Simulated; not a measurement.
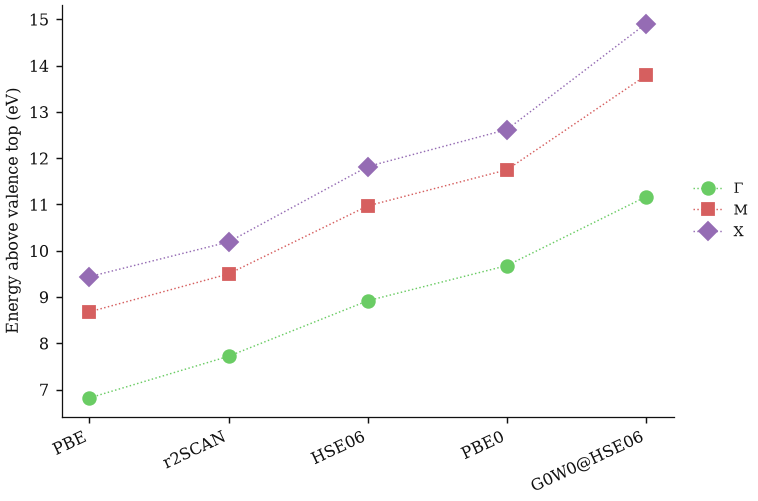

Lowest conduction level at each named k point, counted from the valence-band top at M, by several methods on one cell of CsCl-type KF, space group Pm-3m, 2 atoms in the cell, relaxed with r2SCAN; cubic a = 3.179 Å. All runs are without spin-orbit coupling and carry no moments.

```
    method  program  Γ (eV)  M (eV)  X (eV)
       PBE  unnamed    6.82    8.68    9.44
    r2SCAN  unnamed    7.72    9.50   10.19
     HSE06  unnamed    8.92   10.97   11.82
      PBE0  unnamed    9.68   11.75   12.62
G0W0@HSE06  unnamed   11.17   13.79   14.91
```

Question: Estimate the G0W0@PBE values. It was run as: PBE, built-in PAW set, 4×4×4 k mesh, 420 eV cutoff, fixed occupations, G0W0 with empty bands 120, screening cutoff 140 eV and frequency treatment contour deformation.

Answer: It starts from PBE, whose row gives 6.82 eV at Γ. G0W0@PBE gives 10.24 eV at Γ, 12.91 eV at M and 14.06 eV at X, which is +3.42 eV from PBE at Γ.

Question: Does G0W0@PBE shift these levels rigidly from PBE?

Answer: The shifts are +3.42 eV at Γ, +4.23 eV at M and +4.62 eV at X, and at points that aren't plotted +4.80 eV (R): over the named points that both runs hold, a spread of 1.38 eV on a mean of 4.27 eV, so one shift doesn't describe them.

Question: How do the methods rank at Γ?

Answer: From low to high: PBE 6.82, r2SCAN 7.72, HSE06 8.92, PBE0 9.68, G0W0@PBE 10.24, G0W0@HSE06 11.17 eV.

Settings. PBE: built-in PAW set, 8×8×8 k mesh, 420 eV cutoff, Fermi-Dirac smearing of 0.02 eV. r2SCAN: built-in PAW set, 8×8×8 k mesh, 500 eV cutoff, fixed occupations. HSE06: built-in PAW set, 6×6×6 k mesh, 420 eV cutoff, fixed occupations. PBE0: built-in PAW set, 6×6×6 k mesh, 420 eV cutoff, fixed occupations. G0W0@HSE06: HSE06, built-in PAW set, 4×4×4 k mesh, 420 eV cutoff, fixed occupations, G0W0 with empty bands 120, screening cutoff 140 eV and frequency treatment contour deformation.

These are six of the 11 methods that were run on this cell. The usual form of KF is rocksalt. r2SCAN, HSE06, PBE0 and G0W0@HSE06: the PAW data sets were made with another functional. LDA, GGA and most meta-GGA functionals understate gaps. G0W0@PBE: the k mesh is coarse, so the values aren't converged. G0W0@HSE06: the k mesh is coarse, so the values aren't converged, least of all with exact exchange. The GW values are at finite bands, cutoffs and mesh, short of the basis limit.

Run times: 6 timed runs behind this (inputs of 2 atoms) took 1.1 to 36 s of wall time each (median 20 s), on 2 threads of Arm Neoverse V1. For example: PBE band structure, 1.1 s; r2SCAN single point, 2.4 s; PBE0 single point, 33 s; HSE06 single point, 33 s. Launch command of the longest: `dft run input.yaml --threads 2 --pin off --max-ram 3686MiB --backend cpu --events-out ev --progress --plain --runs-dir out`. This isn't a like-for-like benchmark. The hosts were shared, and the program was a development build.
